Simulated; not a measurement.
NbP

Input

```
crystal:
  lattice:
    - [1.5803074441, -4.4317386503, 0.0]
    - [1.5803074441, 4.4317386503, 0.0]
    - [0.0, 0.0, 4.2605619752]
  atoms:
    - { symbol: Nb, position: [0.3720713751, 0.6279286249, 0.75] }
    - { symbol: Nb, position: [0.6279286249, 0.3720713751, 0.25] }
    - { symbol: P, position: [0.9082995211, 0.0917004789, 0.25] }
    - { symbol: P, position: [0.0917004789, 0.9082995211, 0.75] }
kpoints:
  mp_grid: { grid: [8, 8, 6] }
hamiltonian:
  xc: r2scan
  dispersion: rvv10
scf:
  occupations: { method: fermi_dirac, width: 0.03 }
relax:
  f_tol: 0.01
  cell: {}
  max_steps: 120
output:
  write_density: true
  write_potential: true
  elf: true
  volumetric_format: npy
```

Command:

```sh
dft run input.yaml --threads 2 --pin off --max-ram 29491MiB --backend cpu --events-out ev --progress --plain --runs-dir out
```

Below, planes, directions and counts refer to the conventional cell (a = 3.20 Å, b = 8.89 Å, c = 4.31 Å, α = 90.00°, β = 90.00°, γ = 90.00°).

The fields are those of the relaxed geometry.

Space group Cmcm; a cell that goes back to a database of computed crystals (as listed there, or changed since), not necessarily the ambient phase; started from the TlCl-63 prototype, which need not be the ambient phase.

Method: DFT, r2SCAN+rVV10, plane waves, PAW.

The density is the valence pseudo-density of a PAW calculation; it isn't the true density close to the nuclei.

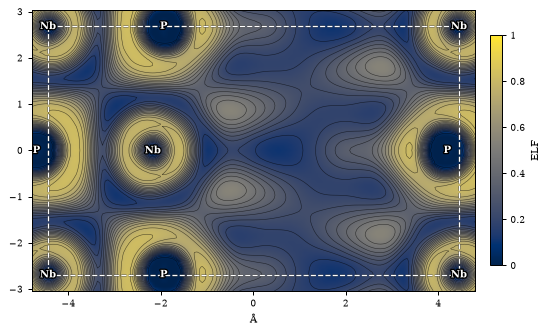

Figure 1. ELF on the (101) plane of the conventional cell.

**Read the bonding off the picture.**

Atoms in the plane: Nb and P.
Nb–P (2.51 Å): the ELF peaks at about 0.85 in the valence shell of P, 0.8 Å from its nucleus, and is about 0.40 at the midpoint.
Nb–P (2.70 Å): the ELF peaks at about 0.80 in the valence shell of P, 0.9 Å from its nucleus, and is about 0.35 at the midpoint.
The features right at Nb lie inside the PAW spheres, where the map follows smoothed inner orbitals and isn't to be read closely.

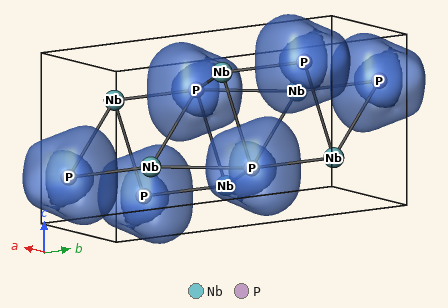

Figure 2. Isosurface of the electron localisation function at 0.6 (blue), seen at an oblique angle. Core shells and regions of very low density are left out. Sticks mark near contacts.

**Where are the electrons localised?**

At this value the surface marks out four regions wrapped around P (the valence shell of each), counted in one cell of 8 atoms. Any copies at cell faces, edges or corners count once.

Time and hardware: the r2SCAN+rVV10 relaxation behind this (4 atoms in its input) needed 57 s of wall time on 2 threads of AMD EPYC 7R13 (Zen 3), with a peak memory of 0.87 GiB. The host was shared, so the time is rough. The program was a development build.
